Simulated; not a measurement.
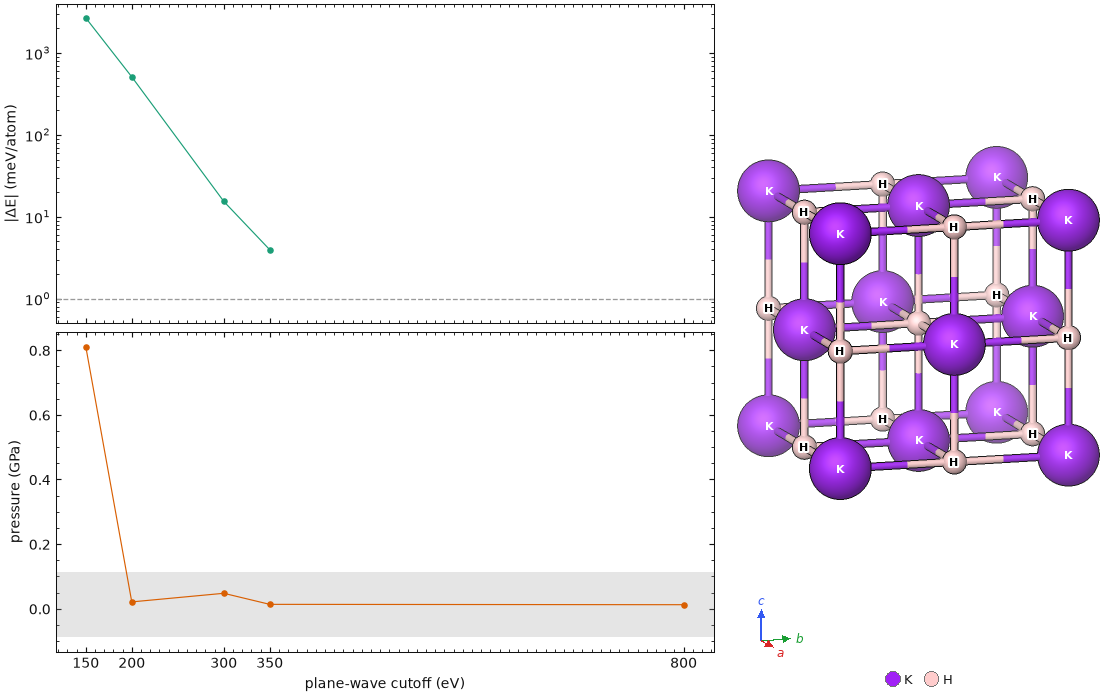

Beside the plot: the structure in its conventional cell.

Convergence test: the plane-wave cutoff (density cutoff scaled with it) is varied and all else is held.
KH (Fm-3m, 2 atoms in the cell); the program, DFT, PBE, PAW with the program's default frozen-core files, scalar-relativistic; 11×11×11 k-mesh, Fermi–Dirac smearing of 0.05 eV.
ΔE is the free energy less its value at the largest setting, 800 eV.
Dashed lines or grey bands mark the tolerance: 1 meV/atom and 0.1 GPa.
The pressure holds the program's Pulay correction for the finite basis; without it, low cutoffs would be much further off.

What is enough for the free energy to 1 meV/atom?

The free energy at the last setting but one, 350 eV, is still more than 1 meV/atom from the largest setting's value, so the scan doesn't show it converged. It is off by 2700 meV/atom at 150 eV, 15 meV/atom at 300 eV and 4 meV/atom at 350 eV (always above it). The smaller bases give higher energies, which fall towards the limit as the basis grows.

How does the pressure behave (tolerance 0.1 GPa)?

The pressure is within 0.1 GPa of the largest setting's value from 200 eV on. It is 0.81 GPa at 150 eV and 0.01 GPa at 800 eV.

Time and hardware: 5 timed runs behind this (inputs of 2 atoms) needed 1.3 to 3.8 s of wall time each (median 1.6 s), on one thread (processor not recorded). The program was a development build.
